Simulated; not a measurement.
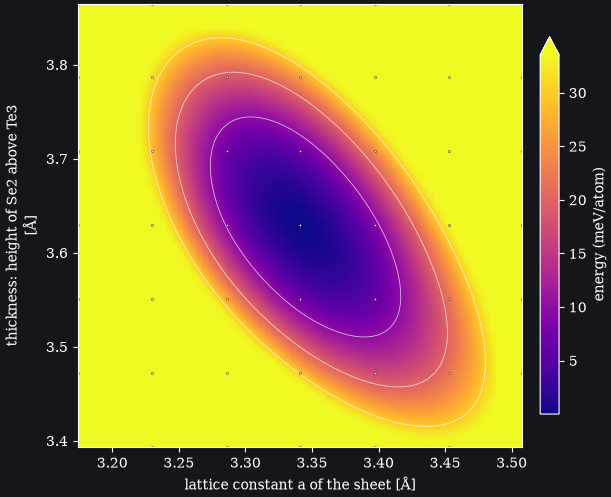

A two-dimensional sheet of TeWSe of the 1T type (3 atoms in the cell). 
- The lattice constant and the thickness of a sheet are varied, nothing relaxed.
- The first coordinate is: lattice constant a of the sheet (both vectors scaled alike); the second: thickness: height of Se2 above Te3, all heights scaled alike.
- The grid has 7 × 7 points.
- Points are written as (first, second).
- All energies are given in meV/atom relative to the lowest grid point.
- Computed with an electronic-structure code, DFT PBE+D3(BJ), scalar-relativistic, plane waves, PAW. Settings: cutoff 420 eV, k-mesh 12×12×1, gaussian smearing 0.01 eV, no spin polarisation.

In the figure: a smooth colour map with a few white contour lines, dots at the grid points, one colour for all values above the top of the scale. Between grid points the surface is interpolated.

> Where is the minimum, and how stiff is the well along each coordinate?

The interpolated minimum is at the first coordinate ≈ 3.341 Å, the second coordinate ≈ 3.629 Å. The curvatures there are about 18 eV/Å² and 6.8 eV/Å², with a cross term of about 6.5 eV/Å² (per cell of 3 atoms). Round the minimum the valley is strongly tilted: raising the first coordinate shifts the best value of the second coordinate downwards (coupling k₁₂/√(k₁₁k₂₂) about 0.6).

The run behind this (3 atoms in its input) took 13 min of wall time on one thread of Arm Neoverse V2. The command was `dft run input.yaml --threads 1 --pin off --max-ram 3072MiB --backend cpu --events-out ev --progress --plain --runs-dir out`. The host was shared, and the program was a development build.
